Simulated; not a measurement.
**What a change does: single-point calculation on CuO**

System: CuO (F-43m, 2 atoms in the cell).
Method of run 1: DFT PBE, scalar-relativistic, plane waves, PAW, spin-polarised.

The structure was built on a prototype by a generator; it need not be a known phase. Text and figures count atoms from 1; the logs count them from 0 in places.

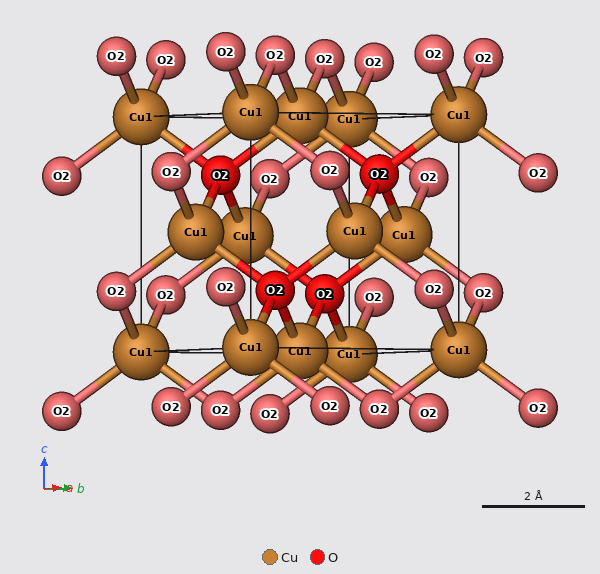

Fig. 1: The structure as given in the input (ball-and-stick view of the cell 4 times as large as that of the calculation, set on its symmetry axes, seen at an oblique angle; neighbours outside the cell are drawn fainter; atoms are numbered from 1 in the order of the input). Near neighbours in the crystal (not all of them lie inside the picture): Cu has 4 O at 2.02 Å; O has 4 Cu at 2.02 Å.

### The input, run 1
```yaml
crystal:
  lattice:
    - [0.0, 2.32725273, 2.32725273]
    - [2.32725273, 0.0, 2.32725273]
    - [2.32725273, 2.32725273, 0.0]
  atoms:
    - { symbol: Cu, position: [0.0, 0.0, 0.0], spin: 1.0 }
    - { symbol: O, position: [0.25, 0.25, 0.25] }
basis:
  ecutwfc: 420
  ecutrho_ratio: 4
kpoints:
  mp_grid: { grid: [7, 7, 7] }
hamiltonian:
  xc: pbe
  hubbard:
    sites:
      - { site: 0, l: d, u_eff: 0.0, starting_ns: [{ spin: up, occupation_matrix: s0up }, { spin: down, occupation_matrix: s0down }] }
    occupation_matrices:
      s0up:
        matrix:
          - [0.97, 0.0, 0.0, 0.0, 0.0]
          - [0.0, 0.97, 0.0, 0.0, 0.0]
          - [0.0, 0.0, 0.97, 0.0, 0.0]
          - [0.0, 0.0, 0.0, 0.97, 0.0]
          - [0.0, 0.0, 0.0, 0.0, 0.97]
      s0down:
        matrix:
          - [0.97, 0.0, 0.0, 0.0, 0.0]
          - [0.0, 0.97, 0.0, 0.0, 0.0]
          - [0.0, 0.0, 0.02, 0.0, 0.0]
          - [0.0, 0.0, 0.0, 0.97, 0.0]
          - [0.0, 0.0, 0.0, 0.0, 0.97]
    ns_hold: { iters: 5 }
scf:
  occupations: { method: gaussian, width: 0.05 }
  lower_state_search: "off"
  max_iter: 150
output:
  forces: true
  stress: true
  eigenvalues: true
  populations: true
  hubbard: { sites: [{ site: 0, l: d }] }
magnetization:
  spin_polarized: true
```

Launched with:
```bash
dft run input.yaml --threads 2 --pin off --max-ram 3072MiB --backend cpu --events-out ev --progress --plain --runs-dir out
```

Hardware: 2 threads of Arm Neoverse N1, 60 GiB of memory available, shared host.

### Output, shortened to warnings, some set-up lines, iterations and results (run 1)
```
Warning: crystal.symmetry: narrowed to the stabiliser of the occupation matrices — unitary ops 24 → 8; lowered by the specified shell (site 0, l: d); largest admitted image defect 1.1e-15, smallest excluded 9.5e-1 — at a splitting's scale: the group the occupation matrices' own texture admits
WARN: hamiltonian.hubbard: on 1 of 2 specified blocks the occupation matrix of this SCF's result fails the test of the specified filling. At site 0 ↓ (sites count from 0 in the list of atoms of the cell that this SCF solves) the least filled combination of the orbitals specified full has occupation 0.858, and the fullest combination of the orbitals specified empty has occupation 0.858; the …
Basis set: ecut = 420 eV, 531 PW (Γ), exchange–correlation on 48×48×48 points (8 copies of the dense FFT grid, shifted against one another)
Symmetry: 8 space group operations
k-points: 40 of 343 (time reversal used)
Initial density: superposition of atomic densities (chi_scale 0.1, normalization cell, long waves kept (reshape's long-wave potential 0.00 eV rms))
[...]
SCF iter   1: F=—  HF=-7188.641553 eV  |F-HF|=—  |Δ(HF+E_count)|=         —  Δρ=8.21e-2 (↑3.95e-2 ↓8.21e-2)  dr2=1.73e0  dr2_m=2.70e-1  M=1.000 μB ∫|m|=1.033 μB  β_m=1.00  …
SCF iter   2: F=—  HF=-7188.413866 eV  |F-HF|=—  |Δ(HF+E_count)|=   2.28e-1  Δρ=3.12e-2 (↑3.03e-2 ↓3.12e-2)  dr2=2.93e-1  dr2_m=1.32e-4  M=1.000 μB ∫|m|=1.039 μB  β_m=1.00  …
SCF iter   3: F=—  HF=-7188.500515 eV  |F-HF|=—  |Δ(HF+E_count)|=   8.66e-2  Δρ=1.80e-2 (↑1.80e-2 ↓1.78e-2)  dr2=1.01e-1  dr2_m=1.44e-5  M=1.000 μB ∫|m|=1.037 μB  β_m=1.00  …
SCF iter   4: F=—  HF=-7188.564254 eV  |F-HF|=—  |Δ(HF+E_count)|=   6.37e-2  Δρ=2.18e-3 (↑2.18e-3 ↓1.96e-3)  dr2=1.11e-3  dr2_m=1.17e-5  M=1.000 μB ∫|m|=1.035 μB  β_m=1.00  …
SCF iter   5: F=—  HF=-7188.599739 eV  |F-HF|=—  |Δ(HF+E_count)|=   3.55e-2  Δρ=1.14e-3 (↑1.14e-3 ↓1.11e-3)  dr2=3.75e-4  dr2_m=1.86e-6  M=1.000 μB ∫|m|=1.034 μB  β_m=0.30  …
[... 9 lines ...]
SCF iter  15: F=—  HF=-7190.904542 eV  |F-HF|=—  |Δ(HF+E_count)|=   9.53e-6  Δρ=1.10e-4 (↑8.78e-5 ↓1.10e-4)  dr2=4.30e-6  dr2_m=9.21e-7  M=0.646 μB ∫|m|=0.661 μB  β_m=0.96  …
SCF iter  16: F=—  HF=-7190.904542 eV  |F-HF|=—  |Δ(HF+E_count)|=   1.17e-7  Δρ=3.59e-5 (↑3.59e-5 ↓2.03e-5)  dr2=2.56e-7  dr2_m=1.09e-7  M=0.646 μB ∫|m|=0.660 μB  β_m=0.95  …
SCF iter  17: F=-7190.904542 eV  HF=-7190.904542 eV  |F-HF|=9.40e-10  |Δ(HF+E_count)|=   3.66e-9  Δρ=5.59e-6 (↑3.72e-6 ↓5.59e-6)  dr2=1.70e-9  dr2_m=4.65e-9  M=0.645 μB …
SCF iter  18: F=-7190.904542 eV  HF=-7190.904542 eV  |F-HF|=4.27e-10  |Δ(HF+E_count)|=   1.15e-9  Δρ=1.12e-6 (↑1.12e-6 ↓6.84e-7)  dr2=5.10e-10  dr2_m=4.23e-11  M=0.645 μB …
SCF 1 converged in 18 iterations: F = -7190.904542 eV  dr2 = 5.10e-10
SCF converged after 18 iterations
Magnetization: 0.6453 μB (12.8226 up, 12.1774 down)
Absolute magnetization: 0.6601 μB (∫|ρ↑−ρ↓|, with the PAW one-centre terms)
Spin contamination: 0.0010 ħ² per cell (⟨S²⟩ above its minimum at these occupations)
Per-site moments (μB) at R_I (Å): [(0.39658664514975733, 0.8313772438977585), (0.22981649251747038, 0.8313772438977585)]
Free energy (F): -7190.904542 eV
Harris-Foulkes:  -7190.904542 eV  (|F-HF|=4.27e-10)
Internal energy: -7190.902809 eV  (E = F + TS)
E sigma→0 (E₀):  -7190.903676 eV
Entropy (-TS):   -0.001733 eV (-0.867 meV/atom)
Fermi energy:    8.351904 eV
--- Per-component energies (eV) ---
  E_band       = -505.339095
  E_kinetic    = 467.380368
  E_local      = -5318.084486  (includes V_loc(G=0)·N_el)
  E_nonlocal   = 440.346364
  E_hartree    = 2298.488345
  E_xc         = -160.216293
  E_vxc        = -205.500076  (∫ρ·V_xc dr)
  E_paw        = -1820.429991  (= ΣΔE_a)
  E_vpaw       = -486.460313  (= ΣTr[D̂ρ^β])
  E_aug_tail   = 0.002802  (compensation charges beyond the density's cutoff)
  E_ewald      = -3098.389916
  E_smearing   = -0.001733  (= −TS)
  E_closure    = 0.000000  (closes the sum)
  Σ components = -7190.904542   (vs F -7190.904542, Δ=0.00e0)
--- Specified on-site occupations, and those of the state reported ---
  electrons in the specified blocks: 8.7500 specified, 9.4059 found
  site 0 (l=d) ↓: largest change of an orbital's occupation 0.8378; electrons 3.9000 specified, 4.5189 found; spectral distance 0.8527
  site 0 (l=d) ↑: largest change of an orbital's occupation 0.0246; electrons 4.8500 specified, 4.8870 found; spectral distance 0.0355
--- Forces (eV/Å), atoms counted from 1 ---
  atom   1  Cu     0.00000000     0.00000000     0.00000000
  atom   2  O      0.00000000     0.00000000     0.00000000
  max |Σ_I F_I| component: 1.04e-16 eV/Å
--- Stress (GPa, compression-positive) ---
       -9.123164       0.000000      -0.000000
        0.000000      -9.123155       0.000000
        0.000000       0.000000      -9.123155
  P = ⅓ Tr σ = -9.1232 GPa (-91.232 kbar)
Occupation matrices written to [file]
--- Löwdin populations: 2 sites ---
  site symbol       q [e]    m [muB]
     0     Cu     17.9182     0.3586
     1      O      6.9348     0.2860
  spilling = 0.005880 (of n_electrons = 25.000000)
--- Occupation matrices: 1 shell (run DFT+U table (all-electron-ortho-atomic); ε = 2.00e-2, provisional) ---
  Cu0 d_3D: site group Td (-43m)
  Cu0 d_3D up     Tr n = 4.8870  λ = 0.966 0.966 0.966 0.995 0.995  [3× xz 0.33 (T2 1.00) T2(1.00) | 2× z2 0.50 (E 1.00) E(1.00)]
  Cu0 d_3D dn     Tr n = 4.5189  λ = 0.858 0.858 0.858 0.973 0.973  [3× xz 0.33 (T2 1.00) T2(1.00) | 2× z2 0.50 (E 1.00) E(1.00)]
[...]
```

For run 2 the input was changed thus:
```diff
-    - { symbol: Cu, position: [0.0, 0.0, 0.0], spin: 1.0 }
+    - { symbol: Cu, position: [0.0, 0.0, 0.0], spin: 0.3 }
-          - [0.0, 0.0, 0.02, 0.0, 0.0]
+          - [0.0, 0.0, 0.97, 0.0, 0.0]
```

What does this change do to the results?

With the same functional and potentials, run 2 lies 1.0 meV per atom higher. The net moment of the cell goes from 0.65 to 0.13 μB. The pressure goes from −9.12 to −9.70 GPa. The SCF takes 20 iterations against 18. The irreducible k-points go from 40 to 20. On the same kind of shared host run 2 took about 0.6 times as long.

### Output, shortened to warnings, some set-up lines, iterations and results (run 2)
```
Basis set: ecut = 420 eV, 531 PW (Γ), exchange–correlation on 48×48×48 points (8 copies of the dense FFT grid, shifted against one another)
Symmetry: 24 space group operations
k-points: 20 of 343 (time reversal used)
Initial density: superposition of atomic densities (chi_scale 0.1, normalization cell, long waves kept (reshape's long-wave potential 0.00 eV rms))
[...]
SCF iter   1: F=—  HF=-7189.010863 eV  |F-HF|=—  |Δ(HF+E_count)|=         —  Δρ=8.96e-2 (↑4.62e-2 ↓8.96e-2)  dr2=3.50e0  dr2_m=1.80e-1  M=0.046 μB ∫|m|=0.049 μB  β_m=0.30  …
SCF iter   2: F=—  HF=-7188.134555 eV  |F-HF|=—  |Δ(HF+E_count)|=   8.76e-1  Δρ=3.33e-2 (↑3.33e-2 ↓1.36e-2)  dr2=1.41e-1  dr2_m=7.93e-2  M=0.060 μB ∫|m|=0.062 μB  β_m=0.30  …
SCF iter   3: F=—  HF=-7188.098491 eV  |F-HF|=—  |Δ(HF+E_count)|=   3.61e-2  Δρ=1.79e-2 (↑1.40e-2 ↓1.79e-2)  dr2=4.68e-2  dr2_m=4.46e-2  M=0.051 μB ∫|m|=0.053 μB  β_m=0.30  …
SCF iter   4: F=—  HF=-7188.129146 eV  |F-HF|=—  |Δ(HF+E_count)|=   3.07e-2  Δρ=1.89e-2 (↑1.89e-2 ↓5.05e-3)  dr2=8.03e-2  dr2_m=2.20e-2  M=0.052 μB ∫|m|=0.054 μB  β_m=0.30  …
SCF iter   5: F=—  HF=-7188.116314 eV  |F-HF|=—  |Δ(HF+E_count)|=   1.28e-2  Δρ=9.57e-3 (↑9.57e-3 ↓5.63e-3)  dr2=5.21e-3  dr2_m=1.23e-2  M=0.047 μB ∫|m|=0.048 μB  β_m=0.30  …
[... 11 lines ...]
SCF iter  17: F=-7190.902466 eV  HF=-7190.902466 eV  |F-HF|=5.76e-8  |Δ(HF+E_count)|=   1.20e-6  Δρ=1.10e-5 (↑1.10e-5 ↓5.64e-6)  dr2=4.97e-8  dr2_m=4.30e-9  M=0.132 μB …
SCF iter  18: F=-7190.902466 eV  HF=-7190.902466 eV  |F-HF|=2.74e-8  |Δ(HF+E_count)|=   9.82e-8  Δρ=6.48e-6 (↑3.71e-6 ↓6.48e-6)  dr2=1.27e-8  dr2_m=5.94e-10  M=0.132 μB …
SCF iter  19: F=-7190.902466 eV  HF=-7190.902466 eV  |F-HF|=3.87e-10  |Δ(HF+E_count)|=   5.64e-9  Δρ=1.47e-6 (↑7.17e-7 ↓1.47e-6)  dr2=3.14e-10  dr2_m=1.46e-10  M=0.132 μB …
SCF iter  20: F=-7190.902466 eV  HF=-7190.902466 eV  |F-HF|=5.64e-11  |Δ(HF+E_count)|=  8.69e-10  Δρ=2.36e-7 (↑1.72e-7 ↓2.36e-7)  dr2=8.22e-12  dr2_m=5.70e-12  M=0.132 μB …
SCF 1 converged in 20 iterations: F = -7190.902466 eV  dr2 = 8.22e-12
SCF converged after 20 iterations
Magnetization: 0.1318 μB (12.5659 up, 12.4341 down)
Absolute magnetization: 0.1332 μB (∫|ρ↑−ρ↓|, with the PAW one-centre terms)
Spin contamination: 0.0001 ħ² per cell (⟨S²⟩ above its minimum at these occupations)
Per-site moments (μB) at R_I (Å): [(0.08205994131958194, 0.8313772438977585), (0.044849652305353246, 0.8313772438977585)]
Free energy (F): -7190.902466 eV
Harris-Foulkes:  -7190.902466 eV  (|F-HF|=5.64e-11)
Internal energy: -7190.899349 eV  (E = F + TS)
E sigma→0 (E₀):  -7190.900908 eV
Entropy (-TS):   -0.003117 eV (-1.558 meV/atom)
Fermi energy:    8.334856 eV
--- Per-component energies (eV) ---
  E_band       = -505.167682
  E_kinetic    = 467.360489
  E_local      = -5318.410841  (includes V_loc(G=0)·N_el)
  E_nonlocal   = 440.464474
  E_hartree    = 2298.803714
  E_xc         = -160.197251
  E_vxc        = -205.475000  (∫ρ·V_xc dr)
  E_paw        = -1820.532817  (= ΣΔE_a)
  E_vpaw       = -486.717043  (= ΣTr[D̂ρ^β])
  E_aug_tail   = 0.002799  (compensation charges beyond the density's cutoff)
  E_ewald      = -3098.389916
  E_smearing   = -0.003117  (= −TS)
  E_closure    = -0.000000  (closes the sum)
  Σ components = -7190.902466   (vs F -7190.902466, Δ=0.00e0)
--- Specified on-site occupations, and those of the state reported ---
  electrons in the specified blocks: 9.7000 specified, 9.4132 found
  site 0 (l=d) ↓: largest change of an orbital's occupation 0.0692; electrons 4.8500 specified, 4.6687 found; spectral distance 0.1212
  site 0 (l=d) ↑: largest change of an orbital's occupation 0.0469; electrons 4.8500 specified, 4.7445 found; spectral distance 0.0851
--- Forces (eV/Å), atoms counted from 1 ---
  atom   1  Cu     0.00000000    -0.00000000     0.00000000
  atom   2  O      0.00000000    -0.00000000     0.00000000
  max |Σ_I F_I| component: 8.79e-17 eV/Å
--- Stress (GPa, compression-positive) ---
       -9.695434      -0.000000      -0.000000
        0.000000      -9.695434       0.000000
       -0.000000       0.000000      -9.695434
  P = ⅓ Tr σ = -9.6954 GPa (-96.954 kbar)
Occupation matrices written to [file]
--- Löwdin populations: 2 sites ---
  site symbol       q [e]    m [muB]
     0     Cu     17.9228     0.0754
     1      O      6.9309     0.0563
  spilling = 0.005849 (of n_electrons = 25.000000)
--- Occupation matrices: 1 shell (run DFT+U table (all-electron-ortho-atomic); ε = 2.00e-2, provisional) ---
  Cu0 d_3D: site group Td (-43m)
  Cu0 d_3D up     Tr n = 4.7445  λ = 0.923 0.923 0.923 0.988 0.988  [3× xz 0.33 (T2 1.00) T2(1.00) | 2× z2 0.50 (E 1.00) E(1.00)]
  Cu0 d_3D dn     Tr n = 4.6687  λ = 0.901 0.901 0.901 0.983 0.983  [3× xz 0.33 (T2 1.00) T2(1.00) | 2× z2 0.50 (E 1.00) E(1.00)]
[...]
```

### The two runs side by side

| quantity | run 1 | run 2 |
| --- | --- | --- |
| outcome | converged | converged |
| free energy per atom (eV) | −3595.4523 | −3595.4512 |
| energy per atom, smearing taken to zero (eV) | −3595.4518 | −3595.4505 |
| gap on the mesh (eV) | 0.00 | 0.00 |
| net moment of the cell (μB) | 0.65 | 0.13 |
| absolute moment of the cell (μB) | 0.66 | 0.13 |
| pressure (GPa) | −9.12 | −9.70 |
| largest force (eV/Å) | 0.000 | 0.000 |
| SCF iterations | 18 | 20 |
| irreducible k-points | 40 | 20 |
| plane waves at Γ | 531 | 531 |
| wall time (shared host) | 9.8 s | 5.9 s |

For run 1: Warnings: the typed occupations were not kept; the occupation matrices lower the symmetry. The cell is under a tension of 9.1 GPa at this level, so it is not at its volume of zero pressure. For run 2: The cell is under a tension of 9.7 GPa at this level, so it is not at its volume of zero pressure.
